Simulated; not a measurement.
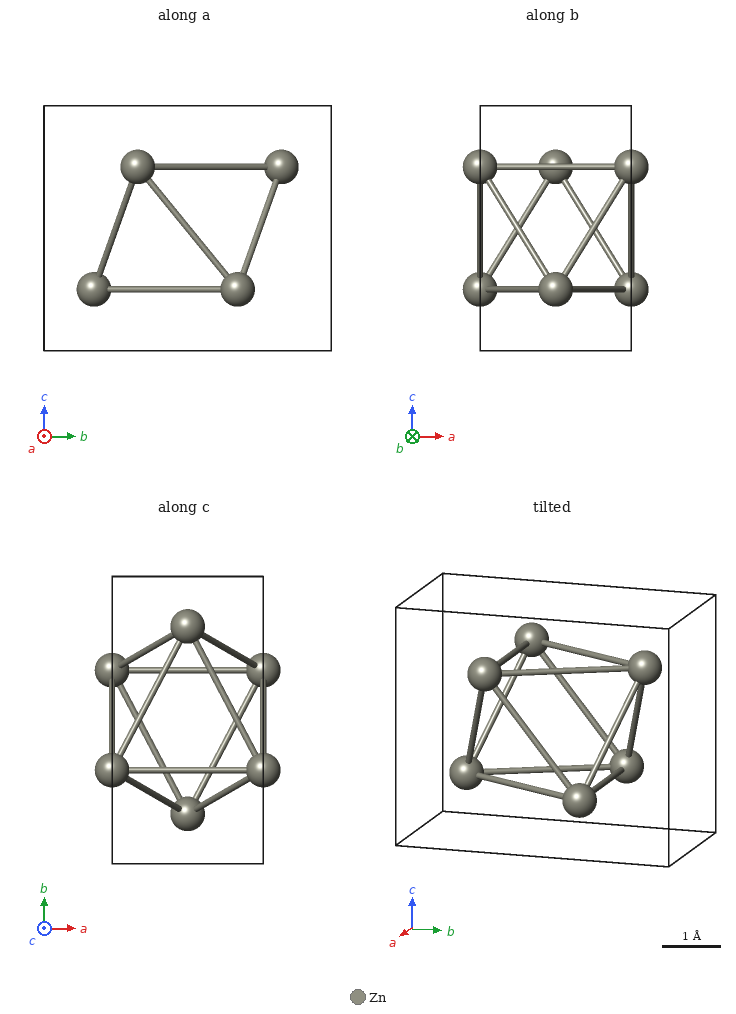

This ball-and-stick model is shown along the a axis, along the b axis, along the c axis and slightly off an axis. The conventional unit cell is drawn as a box.

Lattice parameters: a = 2.636 Å, b = 5.009 Å, c = 4.270 Å, α = 90.00°, β = 90.00°, γ = 90.00°. Put a along x and b in the xy plane.

Q: Write down what is shown as a POSCAR file, with free fractional coordinates to two decimals.

A:
```
Zn
1.0
     2.636    0.000    0.000
     0.000    5.009    0.000
     0.000    0.000    4.270
Zn
4
Direct
  0.00 0.33 0.75
  0.50 0.17 0.25
  0.50 0.83 0.75
  0.00 0.67 0.25
```

Provenance: a structure type filled with this element by a generator (whether the element takes this form wasn't checked). Earlier steps of the study may have refined or changed the cell and positions. A calculation with the program used it as input.

Time and hardware: the run behind this (2 atoms in its input) took 23 s (wall time) on 2 threads (processor not recorded). The program was a development build.
